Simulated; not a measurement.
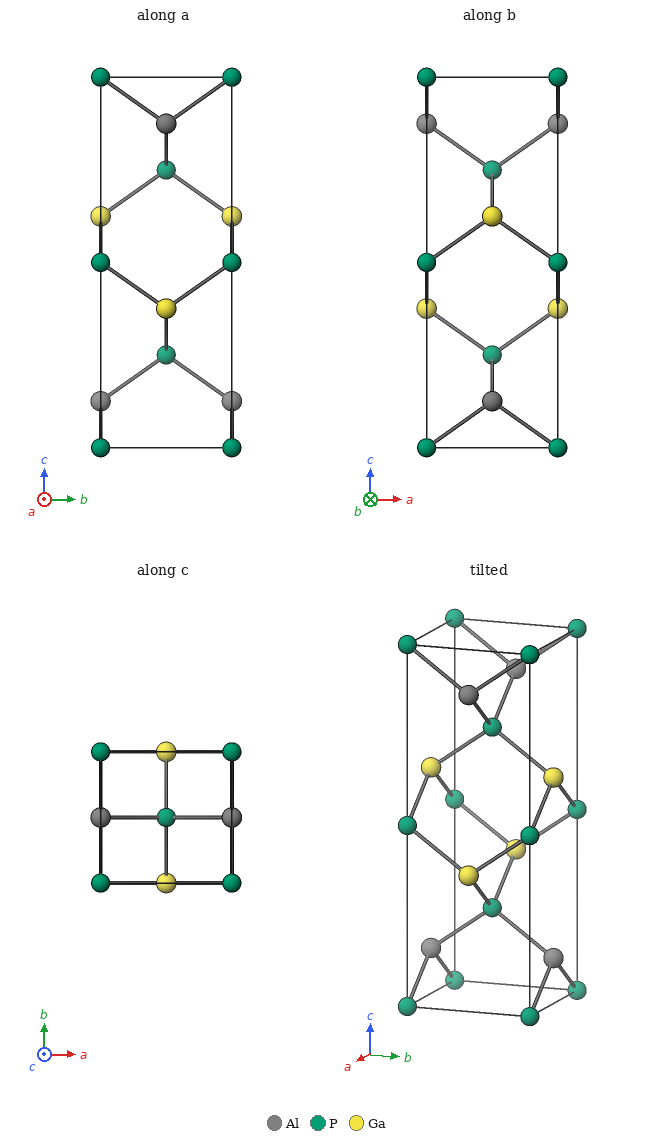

A ball-and-stick rendering, viewed along the a axis, along the b axis, along the c axis and slightly off an axis. The lines enclose the conventional unit cell; boundary atoms appear with their images.

Lattice parameters: a = 3.867 Å, b = 3.867 Å, c = 10.918 Å, α = 90.00°, β = 90.00°, γ = 90.00°.

Q: Transcribe the picture into a table of Wyckoff sites.

A: Space group P-4m2 (No. 115).
| atom | site | x | y | z |
| --- | --- | --- | --- | --- |
| Al | 2g | 0.0000 | 0.5000 | 0.8745 |
| P | 1a | 0.0000 | 0.0000 | 0.0000 |
| P | 2f | 0.5000 | 0.5000 | 0.2506 |
| Ga | 2g | 0.0000 | 0.5000 | 0.3756 |
| P | 1d | 0.0000 | 0.0000 | 0.5000 |

The model was built from a structure type filled with these elements by a generator (whether the compound takes this form wasn't checked). It is drawn as it came out of a relaxation with DFT, r2SCAN, plane waves, PAW.

Timing: the r2SCAN relaxation behind this (8 atoms in its input) needed 31 s of wall time on 2 threads of AMD EPYC 7R13 (Zen 3), with a peak memory of 0.85 GiB. The host was shared, so the time is rough. The program was a development build.
